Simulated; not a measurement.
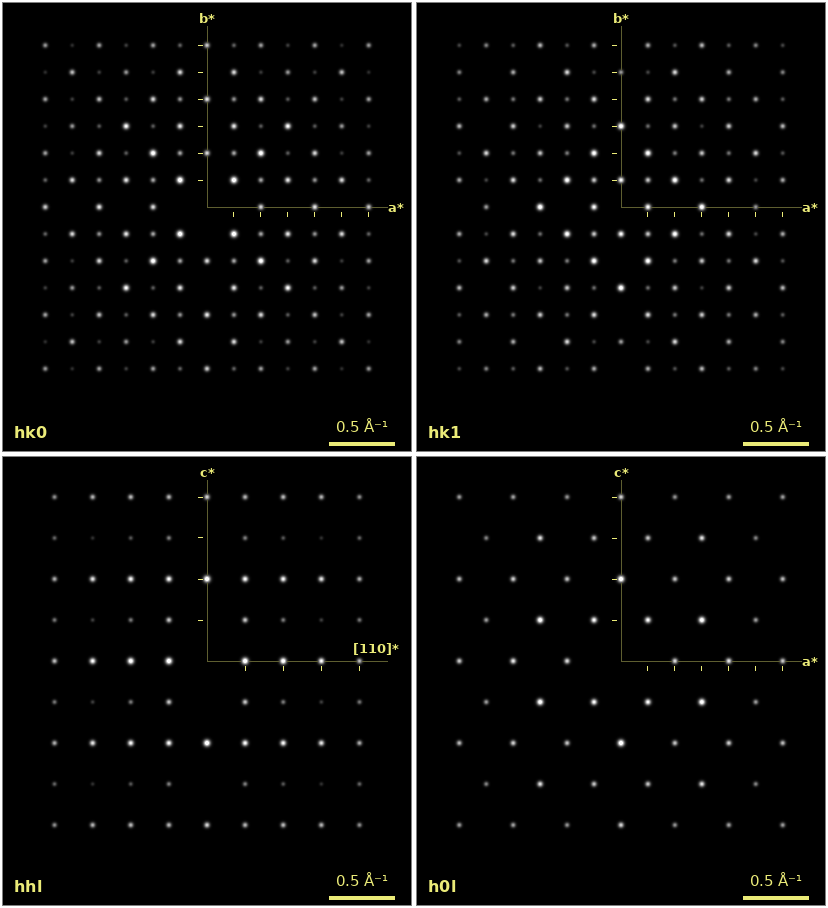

Simulated precession-type sections (X-rays; kinematic intensities, B = 0.5 Å²). The ticks mark integer indices of the conventional cell.

The compound is CuF2. Structure: the geometry relaxed (final pressure about -2.6 GPa) with DFT, PAW plane waves, pbe; the starting structure was generated, so it need not be a known form of this composition.

Question: Read the reciprocal cell and give the direct cell.

Answer: a* = 0.208, b* = 0.208, c* = 0.316 Å⁻¹; the cell is tetragonal with a = 4.81 Å, c = 3.16 Å.

Question: Which reflection conditions do the layers show?

Answer: Reflections are present only under these conditions. hkl: no condition; hk0: no condition; h0l: h + l = 2n; hhl: no condition; h00: h = 2n; 00l: l = 2n. The lattice is primitive (P). A few very weak reflections are below the display threshold.

Question: Which space groups fit?

Answer: The intensities have Laue symmetry 4/mmm (the hk0 layer shows 4mm, hk1 shows 4mm). With these conditions the candidates are P4_2nm (No. 102), P-4n2 (No. 118), P4_2/mnm (No. 136). Diffraction geometry alone does not choose among them; the structure has P4_2/mnm.

Time and hardware: the run behind this (6 atoms in its input) needed 67 s on 2 threads of Intel Xeon Platinum 8259CL (Skylake/Cascade Lake), with a peak memory of 0.46 GiB. Launch command: `dft run input.yaml --threads 2 --pin off --max-ram 4096MiB --backend cpu --events-out ev --progress --plain --runs-dir out`. The host was shared, and the program was a development build.
